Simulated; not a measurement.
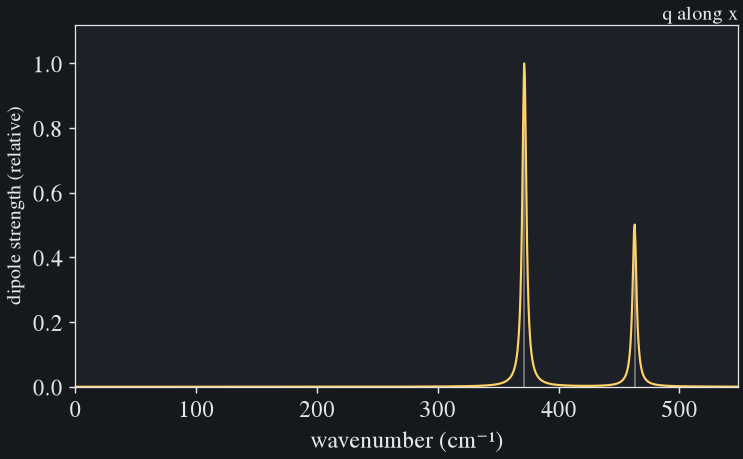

The plot gives the computed polar optical modes, transverse and longitudinal, approaching the zone centre along x for MgS, space group F-43m (No. 216) (cell built by us, not taken from a database). Lines are broadened by Lorentzians of 4 cm⁻¹ full width; the spectrum is scaled to its strongest line.

Structure:
```
Mg S
1.0
     0.00000    2.76950    2.76950
     2.76950    0.00000    2.76950
     2.76950    2.76950    0.00000
Mg S
1 1
Cartesian
  0.0000 0.0000 0.0000
  1.3847 1.3847 1.3847
```

Computed with an electronic-structure code: optical phonons of an insulator on the approach to the zone centre along x, y and z with the field of polar modes, imaginary frequencies are negative; plane waves with PAW datasets. Level: r2SCAN with D3(BJ), no spin polarisation.

- wave cutoff: 500 eV
- k mesh: 8×8×8
- occupations: fixed
- pressure: 3.5 GPa

Which of the stronger lines are transverse and which longitudinal?

The transverse (TO, twofold) lines lie at 371.7 and the longitudinal (LO) ones at 462.9 cm⁻¹, the same along x, y and z by the cubic symmetry.

Caveats: dispersion damping borrowed.

Run time: the r2SCAN+D3(BJ) phonon run behind this took 5.4 min on one thread of Intel Xeon at 2.5 GHz (Skylake/Cascade Lake), with a peak memory of 1.6 GiB. The command was `dft run input.yaml --threads 1 --pin off --max-ram 2560MiB --backend cpu --events-out ev --progress --plain --runs-dir out`. The host was shared, and the program was a development build.
